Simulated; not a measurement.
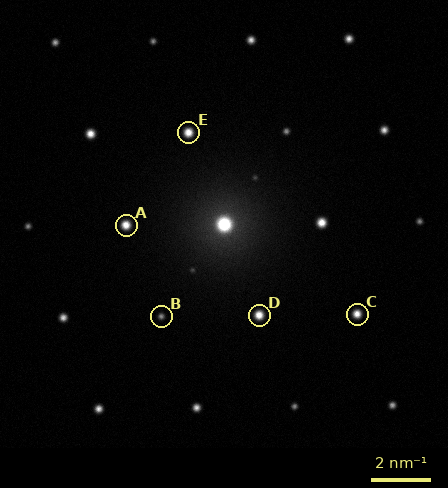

Simulated selected-area electron diffraction pattern (100 kV, kinematic approximation, thin crystal, B = 0.8 Å² for all atoms). The zone axis points towards the electron source and the pattern is seen from the source side.

Crystal: CdCu₂SnS₄, space group I-4 (No. 82), a = 5.147 Å, c = 10.482 Å. Structure: the geometry relaxed (final pressure about 20 GPa) with DFT, PAW plane waves, pbesol; the starting structure was generated, so it need not be a known form of this composition.

```
Cu Cd Sn S
1.0
     5.14734    0.00000    0.00000
     0.00000    5.14734    0.00000
     0.00000    0.00000   10.48236
Cu Cd Sn S
4 2 2 8
Cartesian
  0.0000 0.0000 0.0000
  2.5737 0.0000 2.6206
  2.5737 2.5737 5.2412
  0.0000 2.5737 7.8618
  0.0000 2.5737 2.6206
  2.5737 0.0000 7.8618
  2.5737 2.5737 0.0000
  0.0000 0.0000 5.2412
  3.6692 3.8784 3.9422
  3.8426 1.0955 1.2990
  1.4781 1.2689 3.9422
  1.3047 4.0518 1.2990
  1.0955 1.3047 9.1834
  1.2689 3.6692 6.5401
  4.0518 3.8426 9.1834
  3.8784 1.4781 6.5401
```

Spot A is indexed -1 1 2 and spot B 0 0 4.

Index the other marked spots.

C = −2A + B = 2 -2 0 (d = 1.820 Å). D = −A + B = 1 -1 2 (d = 2.990 Å). E = A − B = -1 1 -2 (d = 2.990 Å).

Which zone axis is this?

The cross product of A and B is parallel to [110]; every spot obeys hu + kv + lw = 0.

What are the spacings of A and B and the angle between them?

d(A) = 2.990 Å, d(B) = 2.621 Å, and the angle is 55.2°.

The run behind this (8 atoms in its input) took 65 s (wall time) on 2 threads of Intel Xeon Platinum 8488C (Sapphire Rapids). The command was `dft run input.yaml --threads 2 --pin off --max-ram 3584MiB --backend cpu --events-out ev --progress --plain --runs-dir out`. The host was shared with other jobs. The program was a development build.
